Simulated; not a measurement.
Input of the run:

```
crystal:
  lattice:
    - [1.3527753004, 0.7810251827, 4.2458145828]
    - [-1.3527753004, 0.7810251827, 4.2458145828]
    - [0.0, -1.5620503688, 4.2458145821]
  atoms:
    - { symbol: H, position: [0.5847120622, 0.5847120622, 0.5847120622] }
    - { symbol: H, position: [0.160197442, 0.160197442, 0.160197442] }
    - { symbol: H, position: [0.839802558, 0.839802558, 0.839802558] }
    - { symbol: H, position: [0.4152879378, 0.4152879378, 0.4152879378] }
    - { symbol: "N", position: [0.5, 0.5, 0.5] }
    - { symbol: F, position: [0.0, 0.0, 0.0] }
kpoints:
  mp_grid: { grid: [12, 12, 12] }
  band_path:
    path:
      - [0.0, 0.0, 0.0]
      - [0.5, 0.5, 0.5]
      - [0.8107744931, 0.1892255069, 0.5]
      - [0.5, -0.1892255069, 0.1892255069]
      - [0.5, 0.0, 0.0]
      - [0.3446127534, -0.3446127534, 0.0]
      - [0.6553872466, 0.0, 0.3446127534]
      - [0.5, 0.0, 0.5]
    npoints: 1
hamiltonian:
  xc: r2scan
  dispersion: rvv10
scf:
  occupations: { method: fermi_dirac, width: 0.03 }
  n_extra_bands: 5
output:
  forces: true
  stress: true
  eigenvalues: true
```

Launched with:
```bash
dft run input.yaml --threads 2 --pin off --max-ram 20275MiB --backend cpu --events-out ev --progress --plain --runs-dir out
```

Predict the main features of the density of states.

There is a gap; over the k points computed it is 1.23 eV (direct among those points). Within the window shown, the tallest peak of the filled states lies 1.8 eV under the valence-band top, at about 3.7 states per eV and cell.

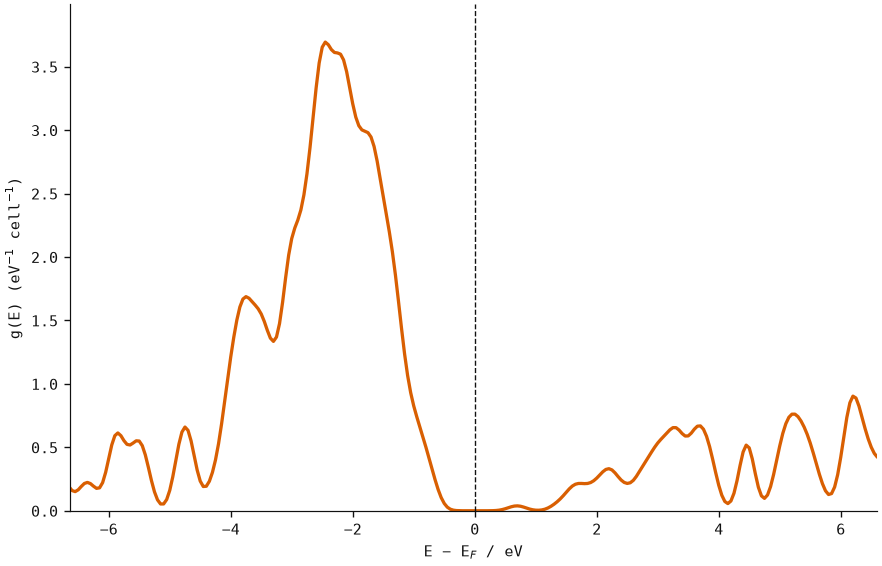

Density of states. Energies are counted from the Fermi level. The curve is built from the levels of the k mesh with Gaussians 0.3 eV wide, which also blur the band edges.

The r2SCAN+rVV10 single point behind this (6 atoms in its input) took 5 s of wall time on 2 threads of AMD EPYC 7R13 (Zen 3). The host was shared with other jobs. The program was a development build.
